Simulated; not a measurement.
Te₂Mo

The calculation's input:

```
crystal:
  lattice:
    - [0.0, 4.4235327718, 5.2587255548]
    - [2.8028696135, 0.0, 5.2587255548]
    - [2.8028696135, 4.4235327718, 0.0]
  atoms:
    - { symbol: Te, position: [0.0651163903, 0.4348836097, 0.0651163903] }
    - { symbol: Te, position: [0.4348836097, 0.0651163903, 0.4348836097] }
    - { symbol: Te, position: [0.1848836097, 0.8151163903, 0.1848836097] }
    - { symbol: Te, position: [0.8151163903, 0.1848836097, 0.8151163903] }
    - { symbol: Mo, position: [0.75, 0.75, 0.75] }
    - { symbol: Mo, position: [0.5, 0.5, 0.5] }
kpoints:
  mp_grid: { grid: [6, 6, 6] }
hamiltonian:
  xc: r2scan
  dispersion: rvv10
scf:
  occupations: { method: fermi_dirac, width: 0.03 }
relax:
  f_tol: 0.01
  cell: {}
  max_steps: 120
output:
  write_density: true
  write_potential: true
  elf: true
  volumetric_format: npy
```

Command:

```sh
dft run input.yaml --threads 2 --pin off --max-ram 20275MiB --backend cpu --events-out ev --progress --plain --runs-dir out
```

Below, planes, directions and counts refer to the conventional cell (a = 5.60 Å, b = 8.88 Å, c = 10.78 Å, α = 90.00°, β = 90.00°, γ = 90.00°).

The fields are those of the relaxed geometry.

Space group Fddd; a cell that goes back to a database of computed crystals (as listed there, or changed since), not necessarily the ambient phase; started from the Al2Ru-70 prototype, which need not be the ambient phase; computed without spin polarisation.

Method: DFT, r2SCAN+rVV10, plane waves, PAW.

Question: What can the converged valence pseudo-density and electron localisation function tell about the bonding?

Answer: Te–Mo (2.80 Å): ρ is about 0.38 e/Å³ halfway; the ELF is about 0.45 at the midpoint.
Te–Te (3.03 Å): ρ at the midpoint is about 0.26 e/Å³; the ELF is about 0.30 at the midpoint.
Te–Mo (3.24 Å): ρ is about 0.2 e/Å³ halfway; the ELF peaks at about 0.60 in the valence shell of Te, 1.3 Å from its nucleus, and drops to about 0.15 between the two atoms.

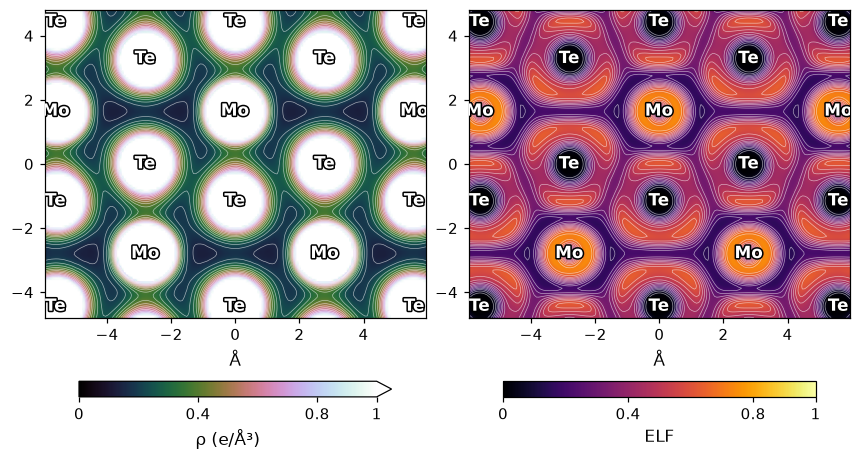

Computed valence pseudo-density and electron localisation function on the (001) plane of the conventional cell, in this order. 

Core electrons are frozen (PAW), and the valence fields are smoothed inside the atomic spheres.

Timing: the r2SCAN+rVV10 relaxation behind this (6 atoms in its input) took 4.5 min on 2 threads of AMD EPYC 7R13 (Zen 3), with a peak memory of 1.5 GiB. The host was shared with other jobs. The program was a development build.
